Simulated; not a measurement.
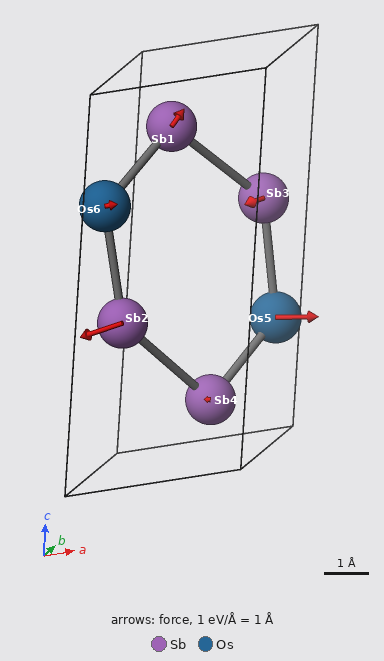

Starting geometry of crystalline Sb2Os (built on the Na2O-166 type type) with the computed forces as red arrows. Style: ball-and-stick. Shown: the cell of the calculation, reduced to other axes, slightly off an axis. Lengths and directions refer to the drawn axes.

Case: shaken.

These are results of an electronic-structure code, DFT, PBEsol, plane waves, PAW, not measurements.

Input file:
```yaml
crystal:
  lattice:
    - [1.9737773422, 1.2572053556, 8.8699897508]
    - [-2.1600143367, 1.2567432034, 8.9152347047]
    - [-0.0935187328, -2.4142811404, 8.8786525639]
  atoms:
    - { symbol: Sb, position: [0.6004024574, 0.6262461344, 0.6299999533] }
    - { symbol: Sb, position: [0.7982315814, 0.7847172171, 0.814348508] }
    - { symbol: Sb, position: [0.2034510623, 0.1923670709, 0.2072105308] }
    - { symbol: Sb, position: [0.3667539042, 0.3691698787, 0.3978255108] }
    - { symbol: Os, position: [0.0766766442, 0.1089934453, 0.1035475005] }
    - { symbol: Os, position: [0.9002667223, 0.9032526488, 0.9026263416] }
kpoints:
  mp_grid: { grid: [6, 6, 6] }
hamiltonian:
  xc: pbesol
scf:
  occupations: { method: fermi_dirac, width: 0.05 }
relax:
  f_tol: 0.01
  cell: {}
  max_steps: 120
```

Run as
```bash
dft run input.yaml --threads 2 --pin off --max-ram 2211MiB --backend cpu --events-out ev --progress --plain --runs-dir out
```

> What follows when this structure is relaxed?

It isn't relaxed: the largest force vector, on Sb2, is 1.20 eV/Å. The final displacements have little in common with the starting forces (cosine between the two patterns −0.04). After 14 accepted moves (16 points after the start) the energy has fallen by 0.565 eV per cell of the calculation. The largest force component goes from 0.89 to 0.0011 eV/Å. The pressure goes from 2.64 to 0.00 GPa. At 2 points the geometry stayed and the basis and grid were re-selected for the new cell (energy shift of 28.2 meV per cell of the calculation at most each time). Sb4 moves most relative to the cell: 0.89 Å roughly along [2 −1 0]. Largest moves by element: Sb 0.89 Å, Os 0.56 Å. The drawn cell changes as follows: a 4.134 → 4.255 Å (+2.9 %), b 4.214 → 4.257 Å (+1.0 %), c 9.173 → 10.018 Å (+9.2 %), α 77.1° → 77.7°, β 78.2° → 64.9°, γ 60.6° → 60.0°; the volume changes by +5.5 %. Near-neighbour distances that change, for instance: Sb1–Sb4 3.433 → 5.122 Å, Sb1–Sb4 (another image) 3.482 → 5.122 Å, Sb1–Sb4 (another image) 3.438 → 2.853 Å, Sb2–Os5 2.517 → 2.642 Å. The space group (tolerance 0.01 Å) goes from P1 (No. 1) to P-3m1 (No. 164). Cost: 16 min on 2 threads of Intel(R) Xeon(R) Processor @ 2.50GHz (Skylake/Cascade Lake) (shared host), peak memory 0.97 GiB.
